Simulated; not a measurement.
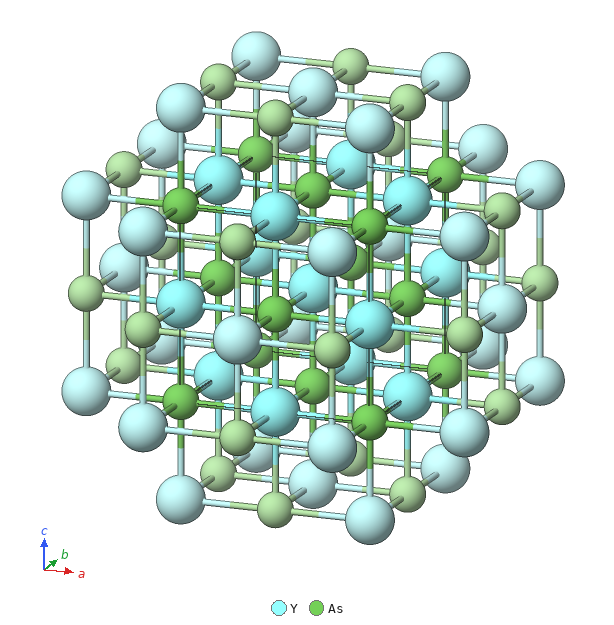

View slightly off an axis, drawn as a ball-and-stick model. Atoms at the boundary of the conventional unit cell (the box) are drawn once for each face, edge or corner they touch. Periodic images bonded to atoms of the box are shown as well, in fainter colours.

YAs, rock salt (NaCl type), space group Fm-3m (No. 225), a = 5.826 Å, b = 5.826 Å, c = 5.826 Å, α = 90.00°, β = 90.00°, γ = 90.00°. The structure comes from a structure type known for this compound. The cell was then set to another volume. It went into a calculation with the program.

This one geometry was computed with an electronic-structure code (DFT, plane waves, PAW) at five levels of theory: PBE, r2SCAN, PBE with spin-orbit coupling, PBEsol and LDA.

Which level gives the highest pressure at this volume, and what does that say about its equilibrium volume?

Highest: PBE (0.0 GPa), r2SCAN (-0.1 GPa) and PBE with spin-orbit coupling (0.0 GPa), which points to the largest equilibrium volume. Lowest, with the smallest volume: LDA (-5.1 GPa). Levels within 0.5 GPa of each other can't be told apart.

How does the band gap change with the level of theory?

All levels give a metal.

Collect the results in a table.

| level | cutoff (eV) | k-mesh of the run's cell | gap (eV) | pressure (GPa) |
| --- | --- | --- | --- | --- |
| PBE | 420 | 10×10×10 | metal | 0.0 |
| r2SCAN | 500 | 10×10×10 | metal | -0.1 |
| PBE with spin-orbit coupling | 420 | 10×10×10 | metal | 0.0 |
| PBEsol | 420 | 10×10×10 | metal | -3.0 |
| LDA | 420 | 10×10×10 | metal | -5.1 |

Gaps are taken on the k-mesh, the band path or extra points of each run.

Wall-clock times with 2 atoms in the input: PBE single point, 1.1 s; LDA single point, 1.3 s; PBEsol single point, 1.3 s; r2SCAN single point, 3.5 s; PBE single point with spin-orbit coupling, 9.4 s. They ran on 2 threads of Arm Neoverse V2. Launch command: `dft run input.yaml --threads 2 --pin off --max-ram 2662MiB --backend cpu --events-out ev --progress --plain --runs-dir out`. Each time covers all that its run computed. The hosts were shared, so the times are rough. The program was a development build.
